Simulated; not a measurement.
# CdO2: what the fields show

```yaml
crystal:
  lattice:
    - [9.41524, 0.00000, 0.00000]
    - [0.00000, 9.41524, 0.00000]
    - [0.00000, 0.00000, 9.41524]
  atoms:
    - { symbol: Cd, position: [0.50000, 0.00000, 0.00000] }
    - { symbol: Cd, position: [0.00000, 0.50000, 0.00000] }
    - { symbol: Cd, position: [0.00000, 0.00000, 0.50000] }
    - { symbol: Cd, position: [0.50000, 0.50000, 0.50000] }
    - { symbol: Cd, position: [0.75000, 0.25000, 0.25000] }
    - { symbol: Cd, position: [0.25000, 0.75000, 0.25000] }
    - { symbol: Cd, position: [0.25000, 0.25000, 0.75000] }
    - { symbol: Cd, position: [0.75000, 0.75000, 0.75000] }
    - { symbol: O, position: [0.62500, 0.12500, 0.12500] }
    - { symbol: O, position: [0.12500, 0.62500, 0.12500] }
    - { symbol: O, position: [0.12500, 0.12500, 0.62500] }
    - { symbol: O, position: [0.62500, 0.62500, 0.62500] }
    - { symbol: O, position: [0.62500, 0.37500, 0.37500] }
    - { symbol: O, position: [0.12500, 0.87500, 0.37500] }
    - { symbol: O, position: [0.12500, 0.37500, 0.87500] }
    - { symbol: O, position: [0.62500, 0.87500, 0.87500] }
    - { symbol: O, position: [0.87500, 0.37500, 0.12500] }
    - { symbol: O, position: [0.37500, 0.87500, 0.12500] }
    - { symbol: O, position: [0.37500, 0.37500, 0.62500] }
    - { symbol: O, position: [0.87500, 0.87500, 0.62500] }
    - { symbol: O, position: [0.87500, 0.12500, 0.37500] }
    - { symbol: O, position: [0.37500, 0.62500, 0.37500] }
    - { symbol: O, position: [0.37500, 0.12500, 0.87500] }
    - { symbol: O, position: [0.87500, 0.62500, 0.87500] }
```

Space group Fd-3m; started from the beta-cristobalite_227 prototype, which need not be the ambient phase.

All numbers below come from an electronic-structure code, DFT PBE, scalar-relativistic, plane waves, PAW.

The density is the valence pseudo-density of a PAW calculation; it isn't the true density close to the nuclei.

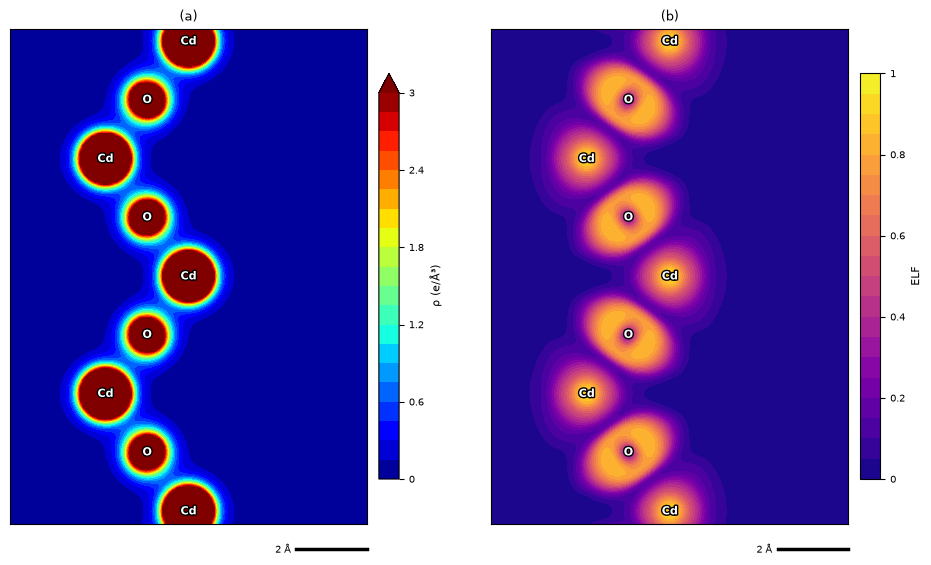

Figure 1. (a) valence pseudo-density; (b) electron localisation function on the (011) plane of the conventional cell.

What do the fields say about this system?

Answer. The plane passes through Cd and O nuclei.
Cd–O (2.04 Å): ρ is about 0.71 e/Å³ halfway; the ELF peaks at about 0.75 in the valence shell of O, 0.6 Å from its nucleus, and drops to about 0.15 between the two atoms; no localised pair shows between them.
The density dies away to nearly zero in the voids.
The ELF also peaks beside O, away from the bonds: lone-pair regions.
The features right at Cd lie inside the PAW spheres, where the map follows smoothed inner orbitals and isn't to be read closely.

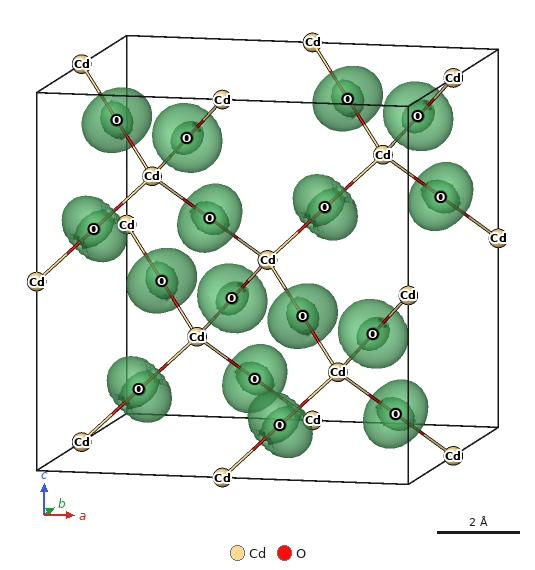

Figure 2. Isosurface of the electron localisation function at 0.75 (green), seen slightly off an axis. Only the valence region is drawn (cores and ρ < 0.01 e/Å³ removed). Sticks mark near contacts.

Identify the bonds, lone pairs and shells in this picture.

Answer. The surface consists of 16 regions wrapped around O (the valence shell of each), counted in one cell of 24 atoms. Regions shared between cells count once.

Does the calculation make it a metal, or give it a gap?

Answer. It has no gap at the Fermi level in this calculation.

Time and hardware: the PBE cell relaxation behind this (6 atoms in its input) took 54 s on one thread (processor not recorded). Launch command: `dft run input.yaml --threads 1 --pin off --max-ram 2560MiB --backend cpu --events-out ev --progress --plain --runs-dir out`. The program was a development build.
